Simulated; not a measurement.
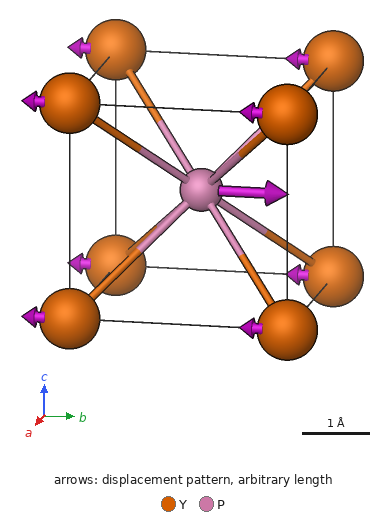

The lowest optical mode of solid YP (a generated structure) at a fixed volume, space group Pm-3m (No. 221), at the zone centre. Displacements are drawn as purple arrows; their common scale and sign are arbitrary. A ball-and-stick model of the cell of the calculation, seen slightly off an axis.

All numbers below come from an electronic-structure code, DFT LDA, scalar-relativistic, plane waves, PAW. Settings: plane-wave cutoff 420 eV; k-point mesh 12 × 12 × 12; occupations fermi dirac; smearing width 0.15 eV; no spin polarisation.

The frequencies depend somewhat on the k-mesh and the smearing.

> Is the structure stable against all modes at this point?

Yes: this softest mode has a real frequency, and so have all others here. That speaks for this wave vector alone: the rest of the zone isn't judged here. This is the T₁u mode (triply degenerate; one member of the set is drawn) at 195 cm⁻¹, the only optical level, infrared-active by symmetry. The P sublattice moves against the Y sublattice, along b; the kinetic energy is shared as P 74 %, Y 26 %. In this calculation the crystal has no gap, so free carriers would screen its infrared response.

Cost: the LDA phonon run behind this took 19 s on one thread of Arm Neoverse V2, with a peak memory of 0.51 GiB. Launch command: `dft run input.yaml --threads 1 --pin off --max-ram 1228MiB --backend cpu --events-out ev --progress --plain --runs-dir out`. The host was shared with other jobs. The program was a development build.
